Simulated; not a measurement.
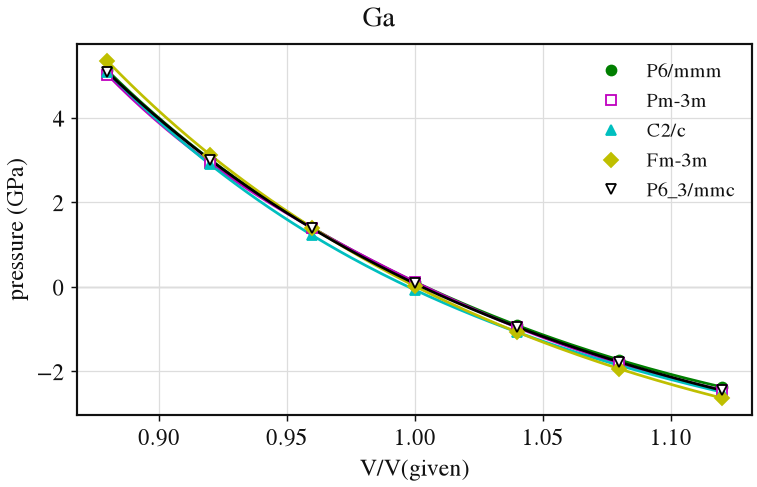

The plot gives the computed pressure against V/V(given), with one curve for each structure, for Ga.

Calculation: plane-wave DFT, scalar-relativistic PAW made under PBE with cores redone for the functional, no dispersion; the given relaxed cell is scaled uniformly, energy at zero smearing counts from the unscaled cell, pressure at the given Fermi-Dirac smearing is positive in compression. Level: BLYP, no spin polarisation.

wave cutoff 420 eV; smearing width 0.1 eV.

Settings that differ: P6/mmm: k mesh 9×9×11; Pm-3m: k mesh 13×13×13; C2/c: k mesh 13×13×10; Fm-3m: k mesh 20×20×20; P6_3/mmc: k mesh 13×13×7; V(given) differs: P6/mmm 22.27 Å³/atom, Pm-3m 22.69 Å³/atom, C2/c 21.90 Å³/atom, Fm-3m 21.61 Å³/atom, P6_3/mmc 21.98 Å³/atom.

Question: For P6/mmm: how does the pressure vary with V/V(given)?

Answer: It falls from 5.12 GPa at V/V(given) 0.88 to −2.37 GPa at 1.12, and changes sign near 1.00.

Question: For Pm-3m: how does the pressure vary with V/V(given)?

Answer: It falls from 5.02 GPa at V/V(given) 0.88 to −2.44 GPa at 1.12, and changes sign near 1.00.

Note: bonds stretch with the cell, so the curve is stiffer than the relaxed crystal (C2/c).

Run times: 35 timed runs behind this (BLYP equation of state) took 1.2 to 9.7 s of wall time each (median 2.5 s), on 2 threads of Arm Neoverse V2 (where recorded). Some hosts were shared, and the program was a development build.
